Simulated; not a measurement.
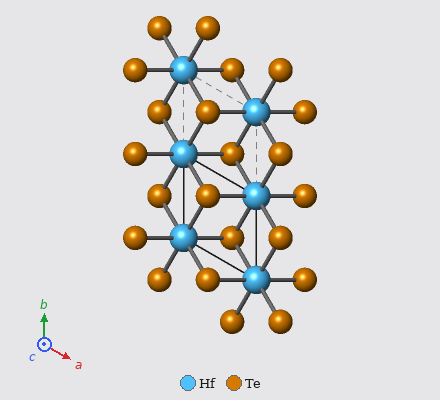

The structure, seen along [001]; the drawing may span several cells.

Structure (in its standard cell), the geometry relaxed with DFT PBE, scalar-relativistic, plane waves, PAW; the starting structure was generated, so it need not be a known form of this composition:

```cif
data_structure
_symmetry_space_group_name_H-M 'P-3m1'
_symmetry_Int_Tables_number 164
_cell_length_a 3.9815
_cell_length_b 3.9815
_cell_length_c 7.1706
_cell_angle_alpha 90.000
_cell_angle_beta 90.000
_cell_angle_gamma 120.000
_cell_volume 98.44
loop_
_atom_site_label
_atom_site_type_symbol
_atom_site_symmetry_multiplicity
_atom_site_Wyckoff_symbol
_atom_site_fract_x
_atom_site_fract_y
_atom_site_fract_z
_atom_site_occupancy
Hf1 Hf 1 a 0.00000 0.00000 0.00000 1
Te1 Te 2 d 0.33333 0.66667 0.24659 1
```

What does the kinematic electron diffraction pattern along [001] look like at 120 kV (B = 1 Å²)?

Answer. The spots form a hexagonal net with both shortest vectors at d = 3.45 Å, 60.0° apart. They are 1 -1 0 (weak) and 1 0 0 (weak). The pattern has symmetry 6mm. No reflection of this zone is absent.

Strongest reflections with d > 1.06 Å, one of each family (|F|² from tabulated Gaussian fits of the electron scattering factors, times a small damping for the curvature of the Ewald sphere):

| hkl | d (Å) | I (strongest = 100) |
| --- | --- | --- |
| 2 -1 0 | 1.991 | 100 |
| 3 0 0 | 1.149 | 25 |
| 1 0 0 | 3.448 | 0 |
| 3 -1 0 | 1.303 | 0 |
| 2 0 0 | 1.724 | 0 |

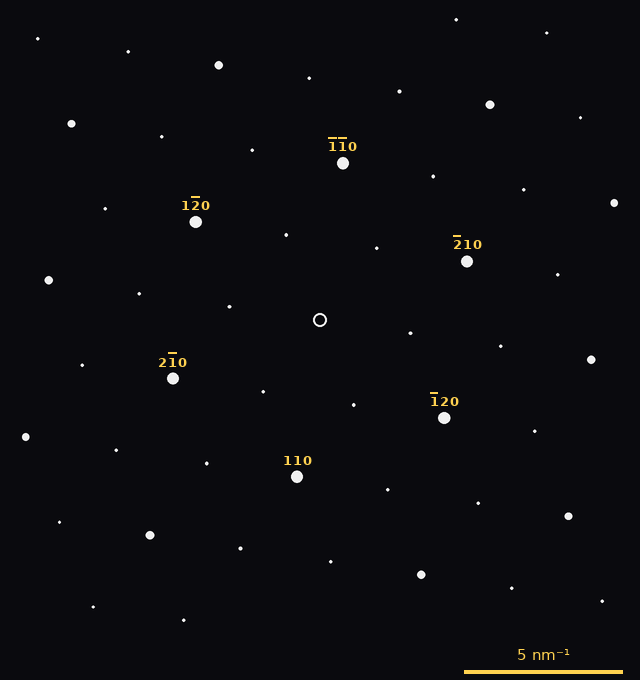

Calculated pattern, seen from the source side with [001] pointing towards the source.

A run of the PBE cell relaxation behind this (3 atoms in its input) needed 17 s (wall time) on 2 threads of AMD EPYC 9R45 (Zen 5), with a peak memory of 0.58 GiB. The command was `dft run input.yaml --threads 2 --pin off --max-ram 2662MiB --backend cpu --events-out ev --progress --plain --runs-dir out`. The host was shared with other jobs. The program was a development build.
